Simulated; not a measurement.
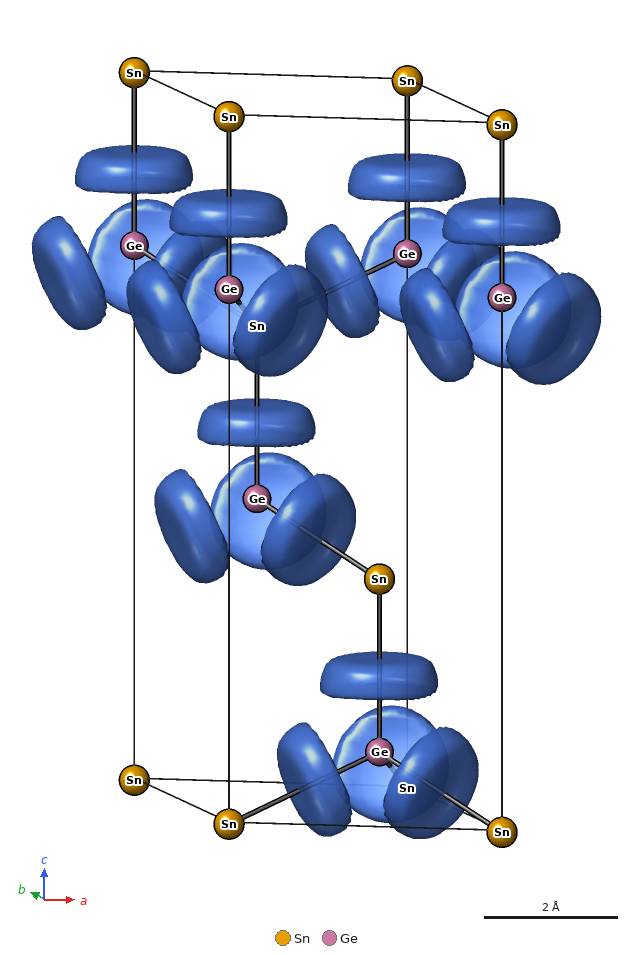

Figure 1: SnGe. Isosurface of the electron localisation function at 0.55 (blue), seen slightly off an axis. Only the valence region is drawn (cores and ρ < 0.01 e/Å³ removed). Sticks mark near contacts.

Space group R3m; started from the zincblende prototype, which need not be the ambient phase; changed on purpose from its base cell (epitaxial 111 strain -3.6%); computed pressure about 5 GPa in this cell.

These are results of DFT, PBE, plane waves, PAW, not measurements.

The calculation's input:

```
crystal:
  lattice:
    - [0.1124012308, 3.0685488954, 3.0685488954]
    - [3.0685488954, 0.1124012308, 3.0685488954]
    - [3.0685488954, 3.0685488954, 0.1124012308]
  atoms:
    - { symbol: Sn, position: [0.0028493148, 0.0028493148, 0.0028493148] }
    - { symbol: Ge, position: [0.2471506852, 0.2471506852, 0.2471506852] }
kpoints:
  mp_grid: { grid: [8, 8, 8] }
  band_path:
    path:
      - [0.0, 0.0, 0.0]
      - [-0.5, -0.5, 0.0]
      - [-0.375, -0.375, 0.25]
      - [-0.375, 0.0, 0.375]
      - [0.0, 0.0, 0.5]
      - [-0.5, -0.25, 0.25]
    npoints: 1
hamiltonian:
  xc: pbe
scf:
  occupations: { method: fermi_dirac, width: 0.02 }
  n_extra_bands: 4
output:
  forces: true
  stress: true
  eigenvalues: true
  write_density: true
  write_potential: true
  elf: true
  volumetric_format: npy
```

Run with:

```sh
dft run input.yaml --threads 4 --pin off --max-ram 3686MiB --backend cpu --events-out ev --progress --plain --runs-dir out
```

Below, planes, directions and counts refer to the conventional cell (a = 4.18 Å, b = 4.18 Å, c = 10.82 Å, α = 90.00°, β = 90.00°, γ = 120.00°).

Question: What do the ELF domains correspond to?

Answer: At this value the surface marks out twelve regions between bonded Ge–Sn atoms (shared pairs), counted in one cell of 6 atoms. Any copies at cell faces, edges or corners count once. Along the contacts the grid gives the following. Sn–Ge (2.60 Å): the ELF peaks at about 0.70 between the atoms. Sn–Ge (2.64 Å): the ELF peaks at about 0.70 between the atoms.

The PBE single point behind this (2 atoms in its input) took 2.6 s of wall time on 4 threads (processor not recorded). The program was a development build.
